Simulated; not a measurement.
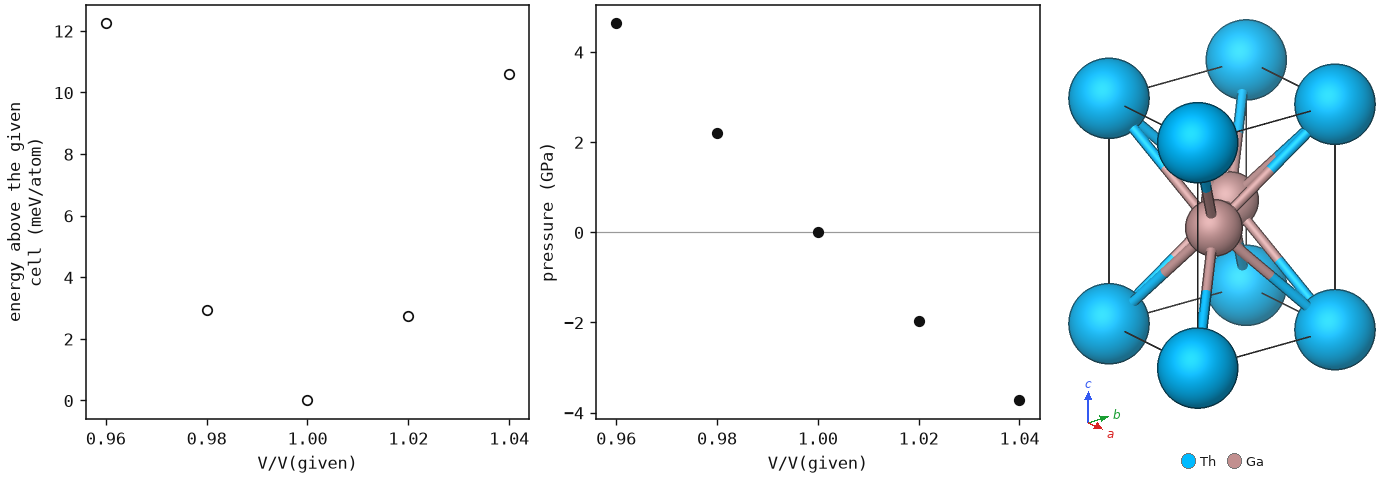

Caption: Energy above the given cell and pressure against V/V(given) for ThGa₂, space group P6/mmm (No. 191) (cell built by us, not taken from a database). The conventional cell is drawn beside the plot.

V(given) is 21.95 Å³/atom.

The energy above the given cell is 12.24 meV/atom at V/V(given) 0.96 and 10.60 meV/atom at 1.04; the lowest computed point is at V/V(given) 1.00 (0.00 meV/atom). The pressure falls from 4.63 GPa at V/V(given) 0.96 to −3.73 GPa at 1.04, and changes sign near 1.00. The bulk modulus is 104 GPa. The bulk modulus pressure slope is 4.34. The gap on the k mesh is 0 eV.

Method: plane-wave density functional theory, PAW datasets, Gaussian smearing 0.05 eV: equation of state, the given zero-pressure cell scaled in volume with shape and atoms relaxed (as far as symmetry leaves them free). Level: r2SCAN with D4, no spin polarisation. The state reached is without moments.

```tsv
setting	value
exact exchange fraction	0
fraction rule	fixed
exchange screening	0 1/Å
wave cutoff	500 eV
k mesh	8×8×6
```

Cell as given: a = 4.219 Å, b = 4.219 Å, c = 4.272 Å, α = 90.00°, β = 90.00°, γ = 120.00°; 3 atoms.

Note: no spin-orbit coupling, which matters for these elements.

Input of one of the runs behind the figure:
```
crystal:
  lattice:
    - [4.2185504648, 1.0e-10, 0.0]
    - [-2.1092752325, 3.6533718696, 0.0]
    - [0.0, 0.0, 4.2719408614]
  atoms:
    - { symbol: Th, position: [0.0, 0.0, 0.0] }
    - { symbol: Ga, position: [0.3333333333, 0.6666666667, 0.5] }
    - { symbol: Ga, position: [0.6666666667, 0.3333333333, 0.5] }
basis:
  ecutwfc: 500
  ecutrho_ratio: 4
kpoints:
  mp_grid: { grid: [8, 8, 6] }
hamiltonian:
  xc: r2scan
  dispersion: d4
scf:
  occupations: { method: gaussian, width: 0.05 }
output:
  forces: true
  stress: true
  eigenvalues: true
relax:
  f_tol: 0.01
  max_steps: 40
  cell: { stress_tol: 0.1, fix: [volume] }
```

Launched with:
```bash
dft run input.yaml --threads 4 --pin off --max-ram 6144MiB --backend cpu --events-out ev --progress --plain --runs-dir out
```

Time and hardware: 5 of the runs behind this (inputs of 3 atoms) needed 5.6 to 8.1 s of wall time each (median 7.9 s), on 4 threads of Arm Neoverse V2. The hosts were shared with other jobs. The program was a development build.
